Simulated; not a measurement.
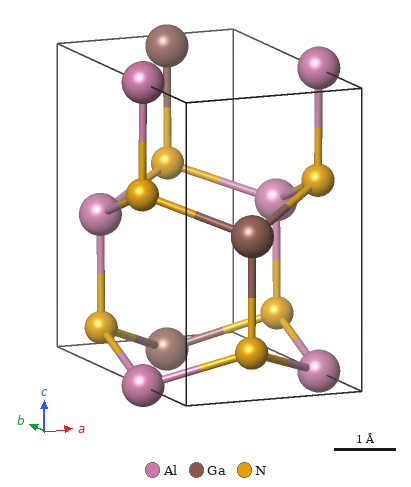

The image is a ball-and-stick drawing of a crystal, viewed slightly off an axis. Thin lines show the conventional unit cell, with boundary atoms drawn in all their periodic places.

AlGaN2, space group Pmc2_1 (No. 26), a = 3.14 Å, b = 5.44 Å, c = 5.09 Å, α = 90.00°, β = 90.00°, γ = 90.00°.

Run with an electronic-structure code, difference of finished runs, DFT, PBE, plane waves, PAW and these settings: plane waves up to 420 eV.

> Predict the gap.

An insulator at this level, with a gap of 3.05 eV.

Origin of the cell: a structure type filled with these elements by a generator (whether the compound takes this form wasn't checked). Earlier steps of the study, as a rule a relaxation of our own, may have changed the cell and positions, so they can lie some per cent off the listed ones. It was run through an electronic-structure code as a DFT input.
